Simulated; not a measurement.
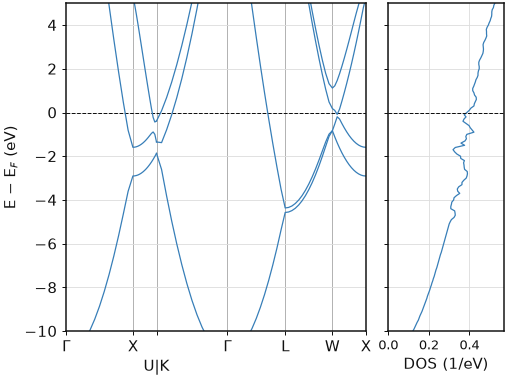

Band structure and density of states. Energies are counted from the Fermi level.

Question: Which of these calculations gave it?
A. YGe, space group Cmcm (No. 63), 4 atoms in the cell, CrB type; PBEsol
B. Cu, space group Fm-3m, 1 atom in the cell, fcc type; HSE06
C. Al, space group Fm-3m (No. 225), 1 atom in the cell, fcc type; PBE

Answer: C. A metal: 2 bands cross the Fermi level along this path. Bands cross the Fermi level on Γ–X, X–U, K–Γ, Γ–L and W–X, and not on L–W. At W the nearest levels lie 0.83 eV below and 0.18 eV above the Fermi level. A face-centred cubic lattice: the path Γ–X–U|K–Γ–L–W–X runs through the special points of its Brillouin zone.

Method: DFT PBE, scalar-relativistic, plane waves, PAW, no spin polarisation, 18×18×18 k mesh, Gaussian smearing of 0.05 eV.

Wall times: PBE single point, 8.7 s on 2 threads; PBEsol single point (4 atoms), 25 s on 4 threads; HSE06 single point, 2 min on 4 threads. The processor wasn't recorded. The times give a sense of scale, and aren't a controlled comparison. The program was a development build.
